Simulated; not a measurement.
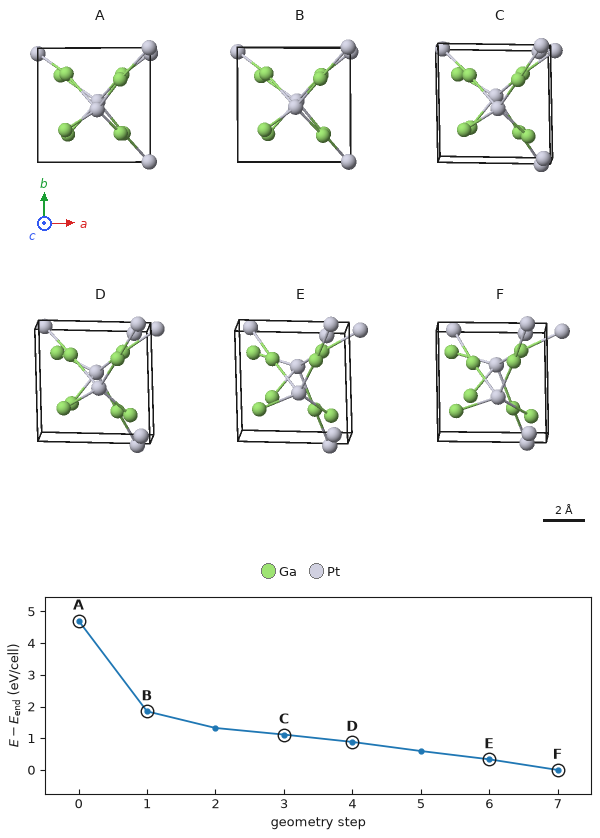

Frames of a relaxation of solid Ga2Pt (a generated structure, set up in P1) (coarse preliminary run), marked on the history of the run. A ball-and-stick model of the cell of the calculation, seen along the c axis.

Computed with DFT PBE, scalar-relativistic, plane waves, PAW. (plane-wave cutoff 420 eV; k-point mesh 4 × 4 × 2; occupations gaussian; smearing width 0.2 eV; no spin polarisation; cell and atoms relaxed; force threshold 0.025 eV/Å; at most 60 steps)

> Describe the path.

The run was cut off at its time limit before it had confirmed the relaxation, so the last structure need not be the relaxed one. A Pt atom moves most relative to the cell: 0.89 Å along −a. By element the largest moves are Pt 0.89 Å, Ga 0.81 Å. The volume changes by −10.8 %, with a 5.512 → 5.314 Å (−3.6 %), b 5.590 → 5.376 Å (−3.8 %), c 10.674 → 10.349 Å (−3.0 %), α 88.8° → 83.5°, β 88.2° → 87.1°, γ 89.8° → 91.4°. Among the contacts that change: Ga–Pt 1.966 → 2.437 Å, Ga–Pt 2.678 → 2.401 Å, Ga–Pt 2.179 → 2.414 Å, Ga–Pt 2.158 → 2.368 Å. Bond angles that change, for instance: Ga–Pt–Ga 112.9° → 147.1°, Ga–Pt–Ga 105.8° → 134.8°, Ga–Pt–Ga 107.1° → 82.2°. The space group stays P1 (No. 1). Over 7 geometry steps the energy falls by 4.710 eV per cell of the calculation. The largest force component goes from 7.7 to 0.45 eV/Å. The pressure goes from 4.72 to −1.64 GPa. From step 0 to 1: a Ga atom moves most (0.20 Å), volume +0.7 %, energy −2.862 eV per cell of the calculation. From step 1 to 3: a Pt atom moves most (0.35 Å), volume −2.8 %, energy −0.733 eV per cell of the calculation. From step 3 to 4: a Pt atom moves most (0.19 Å), volume −2.0 %, energy −0.232 eV per cell of the calculation. From step 4 to 6: a Pt atom moves most (0.36 Å), volume −4.9 %, energy −0.548 eV per cell of the calculation. From step 6 to 7: a Pt atom moves most (0.18 Å), volume −2.2 %, energy −0.335 eV per cell of the calculation.

A run of the PBE cell relaxation behind this (12 atoms in its input) was stopped at its time limit after 9.6 min of wall time on one thread of Intel Xeon Platinum 8375C (Ice Lake), with a peak memory of 0.98 GiB. The command was `dft run input.yaml --threads 1 --pin off --max-ram 2560MiB --backend cpu --events-out ev --progress --plain --runs-dir out`. The host was shared, so the time is rough. The program was a development build.
